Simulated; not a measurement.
**Geometry relaxation of Ta (part 2 of 2)**

Continued. System: Ta (slab, 5 atoms in the cell). Method: DFT, PBE, PAW with the program's default frozen-core files, scalar-relativistic, no spin polarisation; cutoff 420 eV, 9×9×1 k-mesh, Fermi–Dirac smearing of 0.08 eV. It belongs to a series of runs on one base structure; here: atoms relaxed, PAW files.

Geometry of the input (Å; fractional positions):
```
4.6946  0.0000  0.0000
-2.3473  4.0656  0.0000
0.0000  0.0000  19.8331
Ta 0.8333  0.1667  0.4034
Ta 0.1667  0.8333  0.4517
Ta 0.5000  0.5000  0.5000
Ta 0.8333  0.1667  0.5483
Ta 0.1667  0.8333  0.5966
```

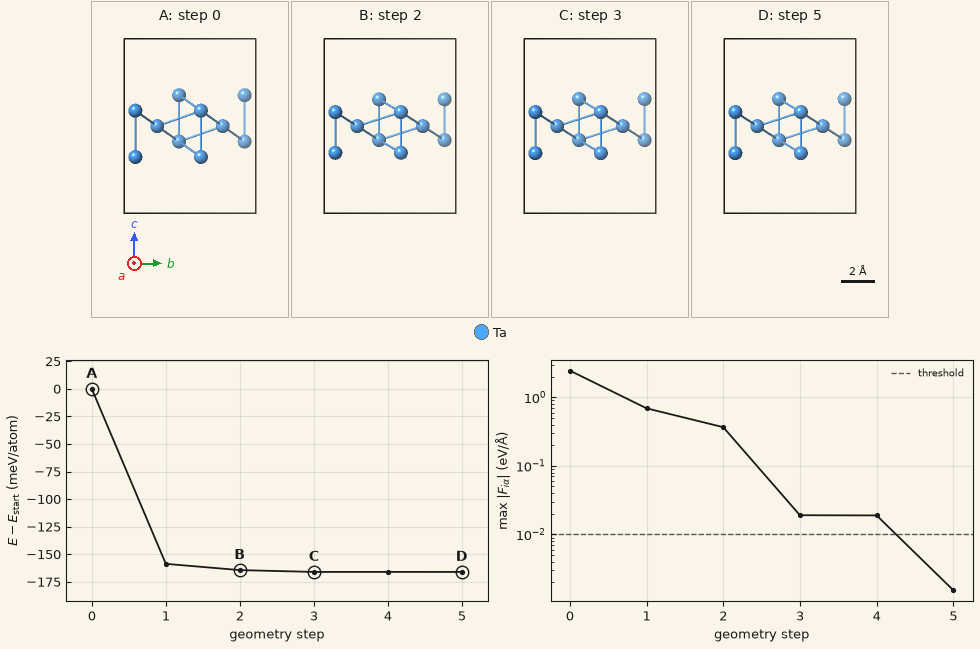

Figure 1. Frames of the relaxation (ball-and-stick view of the 1 × 2 repeat of the cell, with the vacuum cut short, along the a axis) above the curves, on which the letters mark them (the first geometry is step 0 here and step 1 in the log).

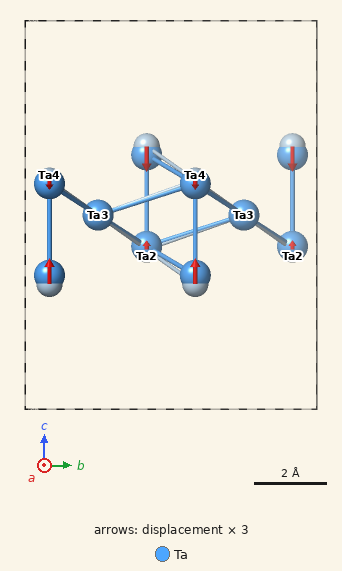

Figure 2. Start (faint) and end (solid) with the displacements as red arrows, magnified 3 times (ball-and-stick view of the 1 × 2 repeat of the cell, with the vacuum cut short, along the a axis). The largest moves, 0.24 Å, are those of Ta1 and Ta5. The cell doesn't change. Among the contacts that change: Ta1–Ta4 2.875 → 2.550 Å, Ta1–Ta2 2.875 → 2.828 Å, Ta2–Ta3 2.875 → 2.847 Å. Among the angles that change: Ta2–Ta5–Ta4 70.5° → 73.4°, Ta4–Ta5–Ta4 109.5° → 112.2°. Over 5 geometry steps the energy falls by 166 meV per atom. The largest force component goes from 2.5 to 0.0015 eV/Å. (Atoms are counted from 1 in the order of the input.)

```
WARN: The output density's exchange-correlation potential varies sharply where the density is thin. Do not read a vacuum level from v_tot or v_xc, or from such a field of the output density. On a cell that repeats whose density bears no net charge and no dipole along the vacuum's axis use v_es (v_loc + v_h of the components); under efield.dipole_correction with no amplitude use v_es + v_field, which holds any external_charges[].barrier, or the levels of the report's work_function block, which leave it out; under a non-zero efield.amplitude the vacuum is tilted and has no level; on a cell that repeats and bears such a dipole with no correction it is tilted too, and efield.dipole_correction with no amplitude gives each side of its ramp a level where efield: is served; in a cell that repeats whose density bears a net charge (total_charge, or a fill off its count) it is curved and has none; of a slab under crystal.periodic whose density bears no net charge use v_es, which has a level on each side, short of where the two are joined; of another it falls or rises all the way out and has none; of a slab beside external_charges read slab_vacuum_level instead, which it has where they leave it neutral. The grid or the basis barely resolves most such structure, and the values can differ between equally converged runs; as a rule a tighter scf.convergence.dr2_threshold does not remove it. Where the density itself ripples (under the LDA too) a higher basis.ecutwfc lessens it. The files hold the spikes' plane waves up to the density's cutoff. Files: v_tot_of_output_density and the like, and their columns of v_z.tsv (output.write_potential); v_xc_of_output_density and the like, and their columns of v_comp_z.tsv (output.write_potential_components). Measured: with its Gaussian average of σ = 0.25 Å subtracted twice, the exchange-correlation potential is over 0.1 eV at 693 of the grid points where the equally averaged density (valence and model cores) is under 1e-3 e/Å³, and 0.603 eV at the most among them, at an averaged density of 2.8e-8 e/Å³. The input density's (outcome.potential() and, of a run that writes arrays, v_tot and v_xc) is over 0.1 eV, so measured, at 70 points of its own thin density, 0.171 eV at the most. See output.write_potential in the manual, Limitations
SCF converged after 4 iterations
Free energy (F): -49654.760987 eV
Harris-Foulkes:  -49654.760987 eV  (|F-HF|=3.42e-8)
Internal energy: -49654.652235 eV  (E = F + TS)
E sigma→0 (E₀):  -49654.706611 eV
Entropy (-TS):   -0.108752 eV (-21.750 meV/atom)
Fermi energy:    1.748353 eV
Dipole field:    D = 0.000000 V/Å  (p = 0.000000 e·Å, saw-weighted, corrected)
Work function:   Φ+ = 3.7186 eV   Φ− = 3.7185 eV
Levels:          The Fermi level and band energies are counted from a zero that moves with the ramp; work functions are not
--- Per-component energies (eV) ---
  E_band       = -1623.850612
  E_kinetic    = 1821.444641
  E_local      = -43265.420825  (includes V_loc(G=0)·N_el)
  E_nonlocal   = 79.211379
  E_hartree    = 20657.513237
  E_xc         = -1084.775913
  E_vxc        = -1010.186067  (∫ρ·V_xc dr)
  E_paw        = -41983.067356  (= ΣΔE_a)
  E_vpaw       = -563.941108  (= ΣTr[D̂ρ^β])
  E_aug_tail   = 0.000710  (compensation charges beyond the density's cutoff)
  E_efield     = 0.000000  (sawtooth field / dipole correction)
  E_vefield    = 0.000000  (∫n·V_field dr)
  E_ewald      = 14120.441891
  E_smearing   = -0.108752  (= −TS)
  E_closure    = 0.000000  (closes the sum)
  Σ components = -49654.760987   (vs F -49654.760987, Δ=0.00e0)
--- Forces (eV/Å), atoms counted from 1 ---
  atom   1  Ta    -0.00000000     0.00000000     0.00011880
  atom   2  Ta     0.00000000    -0.00000000    -0.00152956
  atom   3  Ta    -0.00000000     0.00000000     0.00000013
  atom   4  Ta     0.00000000     0.00000000     0.00152958
  atom   5  Ta     0.00000000    -0.00000000    -0.00011924
  max |Σ_I F_I| component: 2.74e-7 eV/Å
--- Stress (GPa, compression-positive) ---
       -1.494568       0.000000       0.000000
        0.000000      -1.494568      -0.000000
       -0.000000      -0.000000       0.000969
  P = ⅓ Tr σ = -0.9961 GPa (-9.961 kbar)
--- Band table (eV; the first three rows and the last of 12) ---
  k-point 0: bands = ["-65.8251", "-65.7980", "-65.7817", "-65.1425", "-65.1418", "-32.7196", "-32.6827", "-32.4795", "-32.4795", "-32.4558", "-32.4558", "-32.3751", "-32.3751", "-32.2907", "-31.6599", "-31.6599", "-31.5044", "-31.4829", "-31.4829", "-31.4533", "-5.0018", "-1.8967", "-1.4611", "-1.4611", "0.2980", "0.2980", "0.6026", "0.6405", "0.7549", "0.7549", "1.0627", "1.2924", "1.2924", "2.0750", "2.0750", "2.5071", "4.0519", "4.0519", "4.4318"]
  k-point 1: bands = ["-65.8233", "-65.7981", "-65.7824", "-65.1430", "-65.1425", "-32.7310", "-32.6875", "-32.5617", "-32.5402", "-32.3807", "-32.3722", "-32.3702", "-32.3628", "-32.2953", "-31.6568", "-31.6543", "-31.5109", "-31.4982", "-31.4830", "-31.4516", "-4.8334", "-1.8586", "-1.4167", "-1.3724", "-0.1571", "0.2355", "0.4231", "0.6233", "0.7123", "0.8640", "1.2384", "1.3168", "1.5492", "2.1052", "2.1771", "2.6765", "3.8495", "3.9731", "4.3356"]
  k-point 2: bands = ["-65.8186", "-65.7983", "-65.7844", "-65.1443", "-65.1439", "-32.7631", "-32.6996", "-32.6436", "-32.5482", "-32.3871", "-32.3783", "-32.2947", "-32.2908", "-32.2653", "-31.6546", "-31.6392", "-31.5742", "-31.4840", "-31.4833", "-31.4488", "-4.3514", "-1.7614", "-1.3614", "-1.1142", "-0.6928", "0.0543", "0.1789", "0.4831", "0.6485", "1.0207", "1.2705", "1.3065", "2.0459", "2.2191", "2.2975", "3.1883", "3.5164", "3.8016", "3.8753"]
  k-point 11: bands = ["-65.8014", "-65.8014", "-65.7923", "-65.1476", "-65.1476", "-32.7959", "-32.7959", "-32.5444", "-32.5377", "-32.4592", "-32.4592", "-32.2377", "-32.2377", "-32.2082", "-31.6165", "-31.6165", "-31.6115", "-31.5464", "-31.4410", "-31.4410", "-2.1500", "-2.0248", "-2.0248", "-0.8504", "-0.8504", "-0.6044", "0.6504", "0.9741", "0.9741", "1.1355", "1.1355", "1.7123", "1.8599", "2.1671", "2.1671", "2.7400", "2.8238", "2.8238", "3.7848"]
--- Relaxed structure (6 steps of the walk, 6 accepted, 0 SCFs on fresh bases) ---
  F+E_penalty+E_count = -49654.76098734 eV   max|allowed force component| = 1.530e-3 eV/Å
  atoms:
    - { symbol: Ta, position: [0.8333333333333334, 0.16666666666666669, 0.41541015303110373] }
    - { symbol: Ta, position: [0.16666666666666663, 0.8333333333333336, 0.4560260651834916] }
    - { symbol: Ta, position: [0.5, 0.5, 0.4999999990706928] }
    - { symbol: Ta, position: [0.8333333333333334, 0.16666666666666669, 0.5439739343366603] }
    - { symbol: Ta, position: [0.16666666666666663, 0.8333333333333336, 0.5845898483780516] }
```

File rho_z.tsv:
```
# z_ang	rho[e/angstrom^3]
# format = dft-planar-average/11
# lattice	4.694559303	0.000000000	0.000000000
# lattice	-2.347279651	4.065607616	0.000000000
# lattice	0.000000000	0.000000000	19.833100000
# sites	5
# site	73	3.520919477	0.677601269	8.238871106
# site	73	-1.173639826	3.388006347	9.044410553
# site	73	1.173639826	2.032803808	9.916549982
# site	73	3.520919477	0.677601269	10.788689437
# site	73	-1.173639826	3.388006347	11.594228922
0.000000	-1.934462e-6
0.146912	1.968459e-6
0.293824	-1.888693e-6
0.440736	1.956435e-6
0.587647	-1.883899e-6
0.734559	1.933334e-6
0.881471	-1.781138e-6
1.028383	1.908837e-6
1.175295	-1.705438e-6
1.322207	1.891911e-6
1.469119	-1.501728e-6
1.616030	1.914857e-6
1.762942	-1.267002e-6
1.909854	2.022630e-6
2.056766	-7.920029e-7
2.203678	2.324854e-6
2.350590	-6.796758e-8
2.497501	3.011105e-6
2.644413	1.318220e-6
2.791325	4.474718e-6
2.938237	3.773945e-6
3.085149	7.458086e-6
3.232061	8.479889e-6
3.378973	1.342454e-5
3.525884	1.734674e-5
3.672796	2.520231e-5
3.819708	3.444345e-5
3.966620	4.827271e-5
4.113532	6.729783e-5
4.260444	9.325403e-5
4.407356	1.307658e-4
4.554267	1.806042e-4
4.701179	2.532293e-4
4.848091	3.498829e-4
4.995003	4.897503e-4
5.141915	6.774971e-4
5.288827	9.466933e-4
5.435739	1.311614e-3
5.582650	1.830547e-3
5.729562	2.539131e-3
5.876474	3.538844e-3
6.023386	4.908524e-3
6.170298	6.825478e-3
6.317210	9.446476e-3
6.464121	1.308119e-2
6.611033	1.805085e-2
6.757945	2.497621e-2
6.904857	3.467073e-2
7.051769	4.896818e-2
7.198681	7.130430e-2
7.345593	1.107618e-1
7.492504	1.805311e-1
7.639416	2.819671e-1
7.786328	3.976591e-1
7.933240	5.019190e-1
8.080152	5.823665e-1
8.227064	6.517967e-1
8.373976	7.230984e-1
8.520887	7.841452e-1
8.667799	8.113788e-1
8.814711	8.001183e-1
8.961623	7.749735e-1
9.108535	7.701463e-1
9.255447	7.938476e-1
9.402359	8.189607e-1
9.549270	8.174000e-1
9.696182	7.879030e-1
9.843094	7.568229e-1
9.990006	7.568229e-1
10.136918	7.879030e-1
10.283830	8.174001e-1
10.430741	8.189607e-1
10.577653	7.938476e-1
10.724565	7.701462e-1
10.871477	7.749734e-1
11.018389	8.001183e-1
11.165301	8.113787e-1
11.312213	7.841452e-1
11.459124	7.230984e-1
11.606036	6.517967e-1
11.752948	5.823665e-1
11.899860	5.019190e-1
12.046772	3.976591e-1
12.193684	2.819672e-1
12.340596	1.805311e-1
12.487507	1.107618e-1
12.634419	7.130430e-2
12.781331	4.896818e-2
12.928243	3.467073e-2
13.075155	2.497622e-2
13.222067	1.805085e-2
13.368979	1.308119e-2
13.515890	9.446475e-3
13.662802	6.825478e-3
13.809714	4.908524e-3
13.956626	3.538844e-3
14.103538	2.539131e-3
14.250450	1.830547e-3
14.397361	1.311614e-3
14.544273	9.466933e-4
14.691185	6.774972e-4
14.838097	4.897501e-4
14.985009	3.498831e-4
15.131921	2.532293e-4
15.278833	1.806044e-4
15.425744	1.307657e-4
15.572656	9.325411e-5
15.719568	6.729779e-5
15.866480	4.827276e-5
16.013392	3.444334e-5
16.160304	2.520233e-5
16.307216	1.734665e-5
16.454127	1.342458e-5
16.601039	8.479811e-6
16.747951	7.458144e-6
16.894863	3.773878e-6
17.041775	4.474765e-6
17.188687	1.318172e-6
17.335599	3.011169e-6
17.482510	-6.800739e-8
17.629422	2.324892e-6
17.776334	-7.920427e-7
17.923246	2.022673e-6
18.070158	-1.267035e-6
18.217070	1.914882e-6
18.363981	-1.501757e-6
18.510893	1.891943e-6
18.657805	-1.705462e-6
18.804717	1.908850e-6
18.951629	-1.781156e-6
19.098541	1.933356e-6
19.245453	-1.883911e-6
19.392364	1.956437e-6
19.539276	-1.888699e-6
19.686188	1.968468e-6
```

Trajectory as extended XYZ (Å, eV, eV/Å), 6 frames, from step=1 to step=6:
```
5
Lattice="4.6946 0.0000 0.0000 -2.3473 4.0656 0.0000 0.0000 0.0000 19.8331" Properties=species:S:1:pos:R:3:forces:R:3 step=1 energy=-49653.93121
Ta    3.5209    0.6776    8.0000    0.0000   0.0000   2.4583
Ta   -1.1736    3.3880    8.9583    0.0000   0.0000   1.0239
Ta    1.1736    2.0328    9.9166    0.0000   0.0000   0.0000
Ta    3.5209    0.6776   10.8748    0.0000   0.0000  -1.0239
Ta   -1.1736    3.3880   11.8331    0.0000   0.0000  -2.4583
5
Lattice="4.6946 0.0000 0.0000 -2.3473 4.0656 0.0000 0.0000 0.0000 19.8331" Properties=species:S:1:pos:R:3:forces:R:3 step=2 energy=-49654.72432
Ta    3.5209    0.6776    8.1959    0.0000   0.0000   0.6919
Ta   -1.1736    3.3880    9.0288    0.0000   0.0000   0.3609
Ta    1.1736    2.0328    9.9166    0.0000   0.0000   0.0000
Ta    3.5209    0.6776   10.8043    0.0000   0.0000  -0.3608
Ta   -1.1736    3.3880   11.6372    0.0000   0.0000  -0.6919
5
Lattice="4.6946 0.0000 0.0000 -2.3473 4.0656 0.0000 0.0000 0.0000 19.8331" Properties=species:S:1:pos:R:3:forces:R:3 step=3 energy=-49654.75268
Ta    3.5209    0.6776    8.2598    0.0000   0.0000  -0.3670
Ta   -1.1736    3.3880    9.0484    0.0000   0.0000  -0.1806
Ta    1.1736    2.0328    9.9166    0.0000   0.0000   0.0000
Ta    3.5209    0.6776   10.7847    0.0000   0.0000   0.1805
Ta   -1.1736    3.3880   11.5733    0.0000   0.0000   0.3671
5
Lattice="4.6946 0.0000 0.0000 -2.3473 4.0656 0.0000 0.0000 0.0000 19.8331" Properties=species:S:1:pos:R:3:forces:R:3 step=4 energy=-49654.76095
Ta    3.5209    0.6776    8.2386    0.0000   0.0000  -0.0062
Ta   -1.1736    3.3880    9.0461    0.0000   0.0000  -0.0190
Ta    1.1736    2.0328    9.9166    0.0000   0.0000   0.0000
Ta    3.5209    0.6776   10.7870    0.0000   0.0000   0.0190
Ta   -1.1736    3.3880   11.5945    0.0000   0.0000   0.0062
5
Lattice="4.6946 0.0000 0.0000 -2.3473 4.0656 0.0000 0.0000 0.0000 19.8331" Properties=species:S:1:pos:R:3:forces:R:3 step=5 energy=-49654.76095
Ta    3.5209    0.6776    8.2386    0.0000   0.0000  -0.0063
Ta   -1.1736    3.3880    9.0461    0.0000   0.0000  -0.0189
Ta    1.1736    2.0328    9.9166    0.0000   0.0000   0.0000
Ta    3.5209    0.6776   10.7870    0.0000   0.0000   0.0189
Ta   -1.1736    3.3880   11.5945    0.0000   0.0000   0.0063
5
Lattice="4.6946 0.0000 0.0000 -2.3473 4.0656 0.0000 0.0000 0.0000 19.8331" Properties=species:S:1:pos:R:3:forces:R:3 step=6 energy=-49654.76099
Ta    3.5209    0.6776    8.2389    0.0000   0.0000   0.0001
Ta   -1.1736    3.3880    9.0444    0.0000   0.0000  -0.0015
Ta    1.1736    2.0328    9.9166    0.0000   0.0000   0.0000
Ta    3.5209    0.6776   10.7887    0.0000   0.0000   0.0015
Ta   -1.1736    3.3880   11.5942    0.0000   0.0000  -0.0001
```

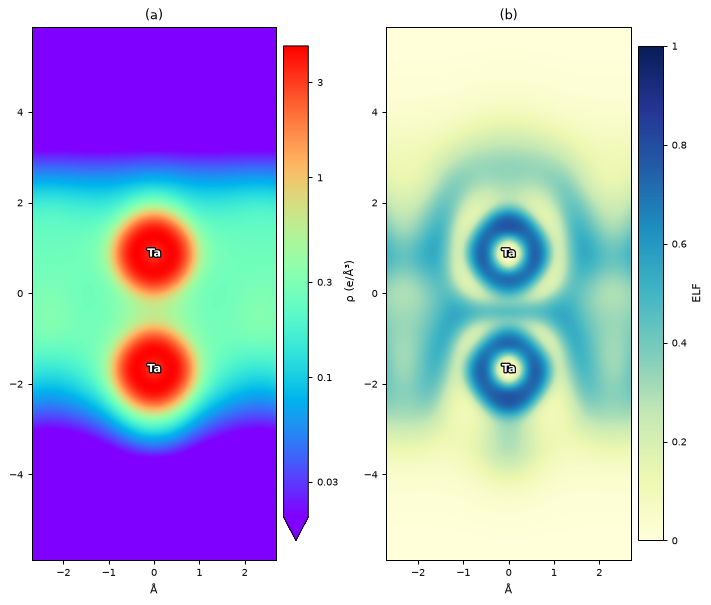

Figure 3. (a) valence electron density; (b) electron localisation function on the (100) plane of the calculation cell, a cut from vacuum to vacuum. Atoms in the plane: Ta. Ta–Ta (2.55 Å): ρ is about 0.6 e/Å³ halfway; the ELF is about 0.45 at the midpoint, as expected for nearly free electrons, as in a simple metal. The density dies away to nearly zero in the vacuum. The strong features right at Ta lie inside the PAW spheres (semicore, d or f shells) and say nothing about bonding. The plotted fields are those of the smooth pseudo-waves, so they aren't physical inside the PAW spheres.

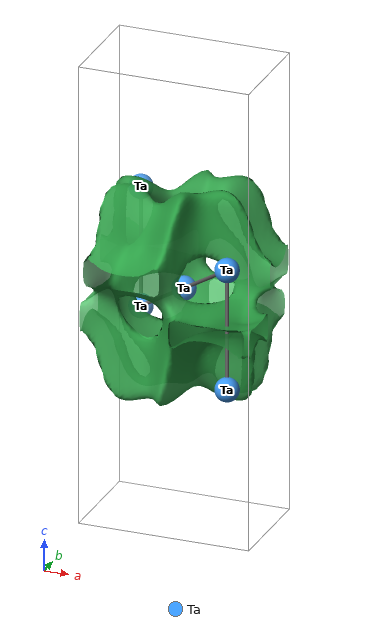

Figure 4. Isosurface of the electron localisation function at 0.4 (green), seen slightly off an axis. Only the valence region is drawn (cores and ρ < 0.01 e/Å³ removed). Sticks mark near contacts. Counts are for one cell; the picture repeats the cell along the surface.

Timing: the run behind this (5 atoms in its input) needed 49 s (wall time) on 2 threads of Arm Neoverse V2, with a peak memory of 0.58 GiB. Command: `dft run input.yaml --threads 2 --pin off --max-ram 4096MiB --backend cpu --events-out ev --progress --plain --runs-dir out`. The host was shared with other jobs. The program was a development build.
